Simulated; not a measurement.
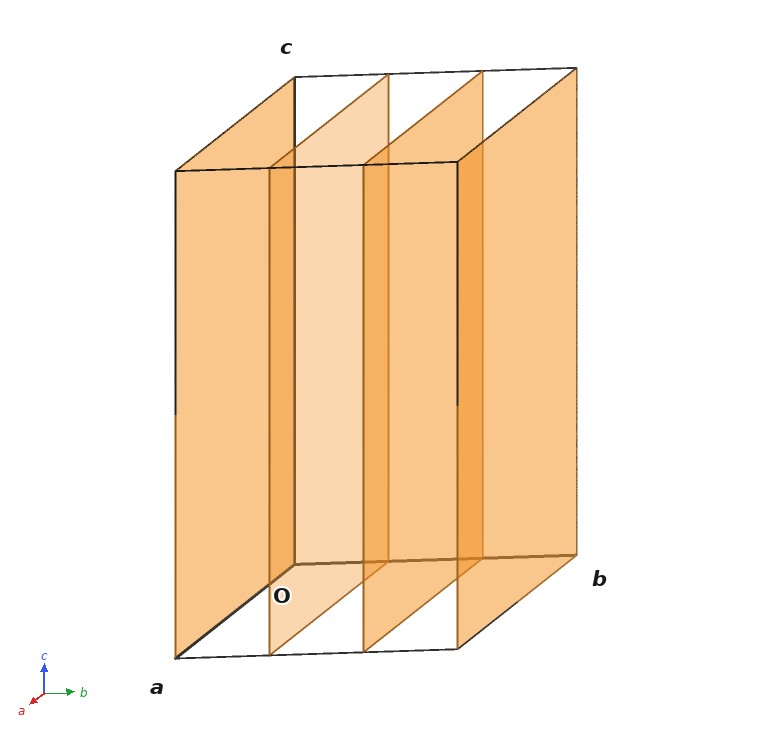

For SnO, the geometry relaxed with DFT, PBE, plane waves, PAW; the starting structure was generated, so it need not be a known form of this composition: every member of one family of equally spaced planes, hx + ky + lz = a whole number, that cuts the unit cell is shaded (one member passes through the origin O). Symmetry computed with spglib at a tolerance of 0.002 Å; standard conventional cell.

a = 3.475 Å, b = 3.475 Å, c = 6.424 Å, α = 90.00°, β = 90.00°, γ = 120.00°.

### Which (hkl) family is drawn?

(0 3 0), in four indices (0 3 −3 0); the opposite sign names the same planes. The member next to the origin meets the axes a never, b at 1/3, c never.

### What is the spacing?

d = 1.003 Å.

### The space group is P6_3/mmc (No. 194). How many reflections hkl are equivalent to this one (itself included), and does it occur?

6 reflections are equivalent in the Laue class 6/mmm. The space group allows the reflection.

Cost: the PBE relaxation behind this (4 atoms in its input) needed 70 s (wall time) on 2 threads of AMD EPYC 7R43 (Zen 3). The command was `dft run input.yaml --threads 2 --pin off --max-ram 2211MiB --backend cpu --events-out ev --progress --plain --runs-dir out`. The host was shared with other jobs. The program was a development build.
